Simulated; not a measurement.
ZrTi$_{2}$O$_{6}$

```xyz
18
Lattice="10.4015 0.0000 0.0800 0.0000 5.8127 0.0000 -0.0723 0.0000 6.4880" Properties=species:S:1:pos:R:3 pbc="T T T"
Zr    0.0000    2.9245    0.0000
Zr    5.2007    0.0182    0.0400
Ti    2.5743    1.4448    2.2135
Ti    7.7750    4.3511    2.2535
Ti    2.5542    4.3511    4.3145
Ti    7.7549    1.4448    4.3545
O     1.1477    1.8201    1.1528
O     6.3485    4.7265    1.1928
O     2.8894    2.8728    3.3019
O     8.0901    5.7792    3.3419
O     1.1059    4.0253    5.3624
O     6.3067    1.1190    5.4024
O     3.9807    4.7265    5.3752
O     9.1814    1.8201    5.4152
O     2.2390    5.7792    3.2261
O     7.4398    2.8728    3.2661
O     4.0225    1.1190    1.1656
O     9.2232    4.0253    1.2056
```

Space group C2; a structure generated by program, which may or may not match a known phase; computed without spin polarisation.

Method: DFT PBE, scalar-relativistic, plane waves, PAW.

In a PAW calculation such maps are meaningful between the atoms, not at the nuclei.

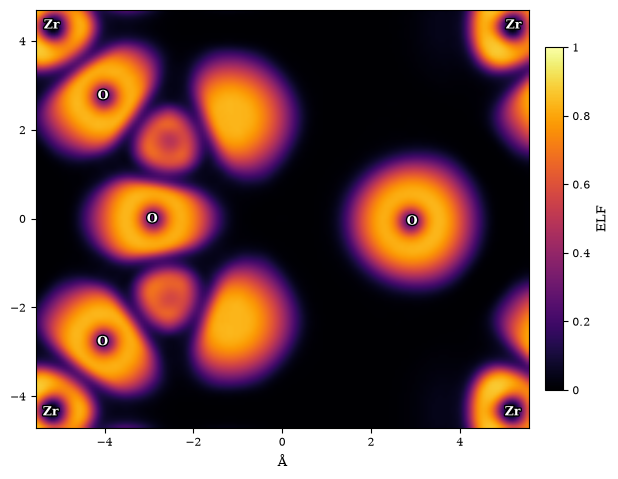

Figure 1. ELF on the (011) plane of the conventional cell.

**What does the map show?**

Atoms in the plane: Zr and O.
Atoms just off the plane (Ti, 0.4 Å away and O, 0.6 Å away) can leave unmarked features too.
Zr–O (1.97 Å): the ELF peaks at about 0.80 in the valence shell of O, 0.6 Å from its nucleus, and drops to about 0.25 between the two atoms (no shared electron pair shows on this line).
The features right at Zr lie inside the PAW spheres, where the map follows smoothed inner orbitals and isn't to be read closely.

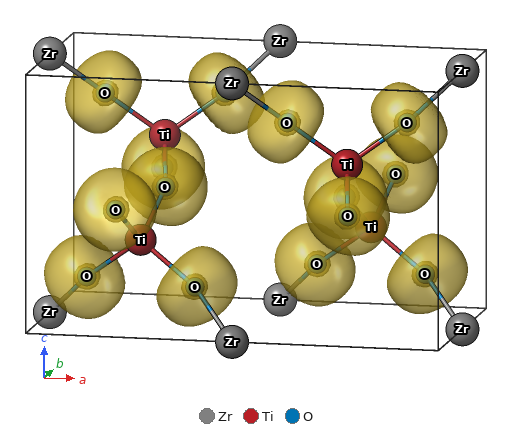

Figure 2. Isosurface of the ELF at 0.65 (yellow), seen slightly off an axis. Core shells and regions of very low density are left out. Sticks mark near contacts.

**Identify the bonds, lone pairs and shells in this picture.**

The surface consists of twelve regions wrapped around O (the valence shell of each), counted in one cell of 18 atoms. Any copies at cell faces, edges or corners count once. Profiles from the grid: Ti–O (1.82 Å): the ELF peaks at about 0.80 in the valence shell of O, 0.6 Å from its nucleus, and is about 0.25 at the midpoint (no shared electron pair shows on this line).

**Which way does charge flow, and how much by Bader's partition?**

Electrons move from Zr and Ti towards O. Bader charges: Zr +2.53, Ti +2.21 and O −1.16 e.

**Does the calculation make it a metal, or give it a gap?**

It is gapped, with a Kohn–Sham gap of 3.7 eV at the computed k-points, an upper bound to the gap of this method.

The PBE single point behind this (9 atoms in its input) needed 58 s of wall time on 4 threads of Intel Xeon 6975P-C (Granite Rapids), with a peak memory of 1.3 GiB. Command: `dft run input.yaml --threads 4 --pin off --max-ram 8192MiB --backend cpu --events-out ev --progress --plain --runs-dir out`. The host was shared, so the time is rough. The program was a development build.
